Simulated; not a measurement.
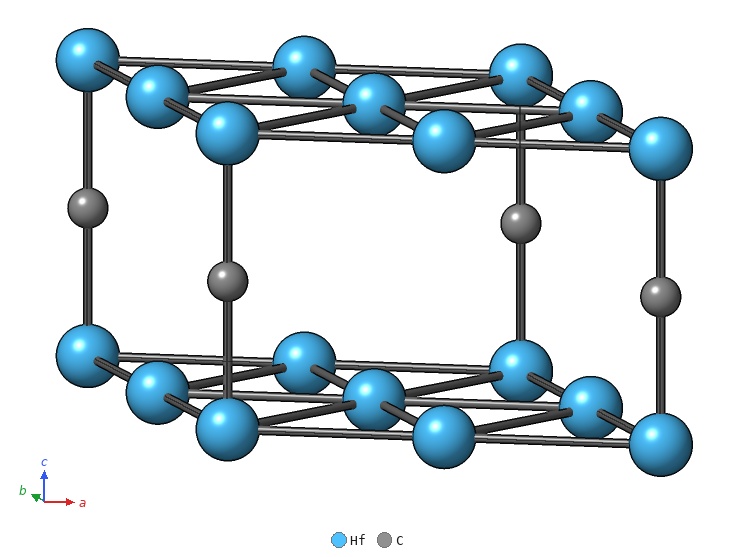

The image is a ball-and-stick drawing of a crystal, viewed slightly off an axis. Atoms at the boundary of the conventional unit cell (the box) are drawn once for each face, edge or corner they touch. Cell: a = 6.03 Å, b = 6.03 Å, c = 4.10 Å, α = 90.00°, β = 90.00°, γ = 120.00°.

It goes back to a random cell made by a generator, so it need not be a real form of the compound. Earlier steps of the study, as a rule a relaxation of our own, may have changed the cell and positions, so they can lie some per cent off the listed ones. It was run through an electronic-structure code as a DFT input.

> Summary of the structure:

The structure is one of Hf4C. It belongs to space group P6/mmm (No. 191) and has a primitive hexagonal lattice. The cell comprises 1 formula unit: 4 Hf, 1 C. Around each C lie two Hf in a linear arrangement at about 2.0 Å. Hf takes two kinds of site: 3f with six Hf at about 3.0 Å; 1a with six Hf and two C (about 3.0 Å to Hf, 2.0 Å to C). The bonds build a three-dimensional framework.

Theory: DFT PBE, scalar-relativistic, plane waves, PAW. Numerical settings: a basis cut at 420 eV, Brillouin-zone sampling on a 6×6×10 mesh, Gaussian smearing of 0.1 eV, no spin polarisation.

> How large a gap does the method give, if there is one?

No gap: in this calculation bands cross the Fermi level.

> Predict the Bader charges.

Hf +0.14 to +0.84 e; C -1.24 e.

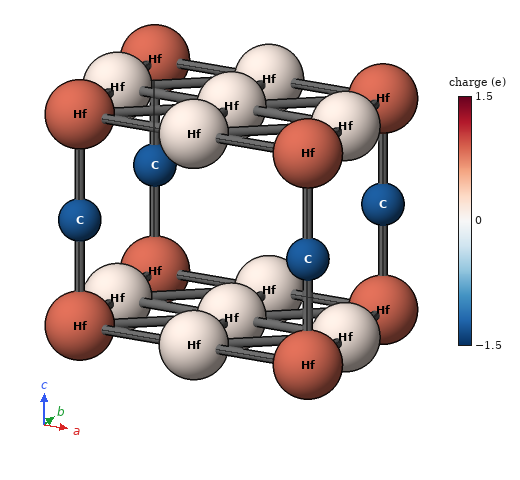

The atoms coloured by those charges. The run's cell of 5 atoms is drawn.

> Is this the optimised geometry for these settings?

Yes. All forces vanish to within 0.01 eV/Å. The pressure is 0.0 GPa, close to zero.

Run time: the PBE single point behind this (5 atoms in its input) took 2.8 min of wall time on one thread of Intel Xeon at 2.5 GHz (Skylake/Cascade Lake), with a peak memory of 0.85 GiB. The command was `dft run input.yaml --threads 1 --pin off --max-ram 2560MiB --backend cpu --events-out ev --progress --plain --runs-dir out`. The host was shared, so the time is rough. The program was a development build.
